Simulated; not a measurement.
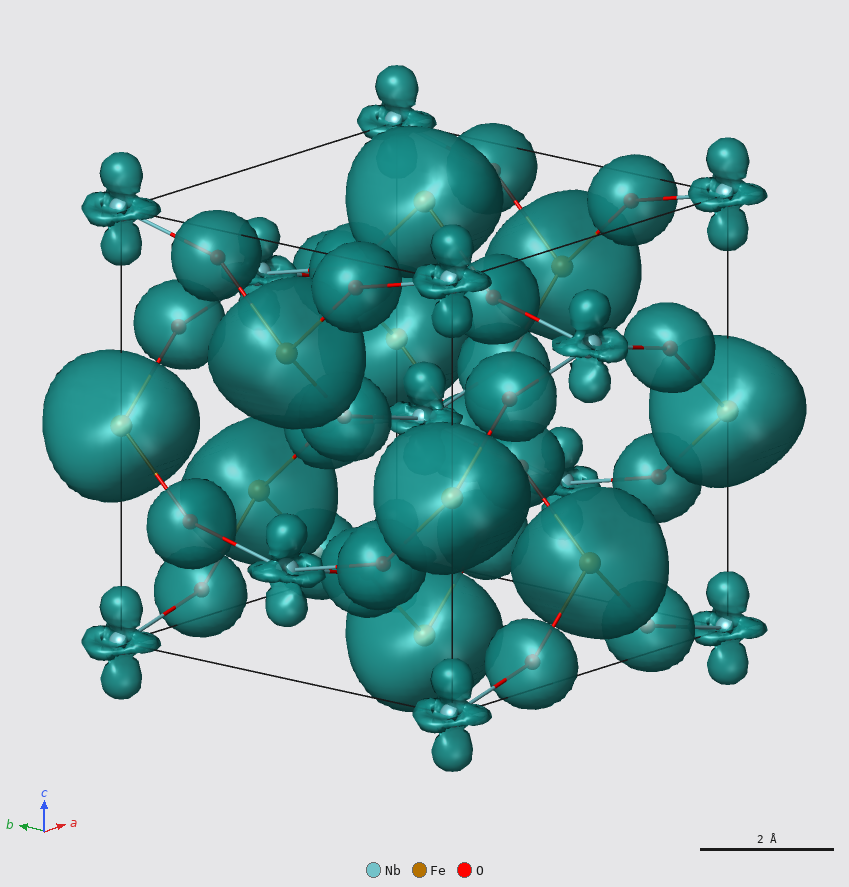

*NbFeO4. Isosurfaces of the magnetisation density (up minus down) at +0.04 (teal) and −0.04 e/Å³ (pink), seen at an oblique angle. Sticks mark near contacts.*

Space group I4₁/amd; started from the zircon_141 prototype, which need not be the ambient phase; the SCF solution may not be the lowest one; the program warned that another magnetic order may lie lower; spin-polarised.

Method: DFT PBE, scalar-relativistic, plane waves, PAW.

Core electrons are frozen (PAW), and the valence fields are smoothed inside the atomic spheres.

```
Nb Fe O
1.0
     6.48404    0.00000    0.00000
     0.00000    6.48404    0.00000
     0.00000    0.00000    6.77072
Nb Fe O
4 4 16
Direct
  0.00000 0.50000 0.25000
  0.50000 0.00000 0.75000
  0.00000 0.00000 0.00000
  0.50000 0.50000 0.50000
  0.50000 0.00000 0.25000
  0.00000 0.50000 0.75000
  0.00000 0.00000 0.50000
  0.50000 0.50000 0.00000
  0.00000 0.79159 0.31366
  0.50000 0.29159 0.81366
  0.70841 0.00000 0.06366
  0.20841 0.50000 0.56366
  0.00000 0.20841 0.31366
  0.50000 0.70841 0.81366
  0.29159 0.00000 0.06366
  0.79159 0.50000 0.56366
  0.50000 0.20841 0.43634
  0.00000 0.70841 0.93634
  0.20841 0.00000 0.68634
  0.70841 0.50000 0.18634
  0.00000 0.29159 0.93634
  0.50000 0.79159 0.43634
  0.29159 0.50000 0.18634
  0.79159 0.00000 0.68634
```

### Which atoms carry the moments, and with what signs?

The largest spin moments sit on Fe: +3.5 μB (×4) in one cell of 24 atoms, with smaller moments on other sites: Nb (up to +0.09 μB) and O (up to +0.18 μB): parallel moments (a ferromagnetic arrangement) in this solution. The cell of the calculation (12 atoms) carries 10.0 μB of net spin moment. Only one sign reaches the isovalue.

Timing: the PBE cell relaxation behind this (12 atoms in its input) took 11 min (wall time) on one thread of Arm Neoverse V1, with a peak memory of 1 GiB. The command was `dft run input.yaml --threads 1 --pin off --max-ram 2560MiB --backend cpu --events-out ev --progress --plain --runs-dir out`. The host was shared, so the time is rough. The program was a development build.
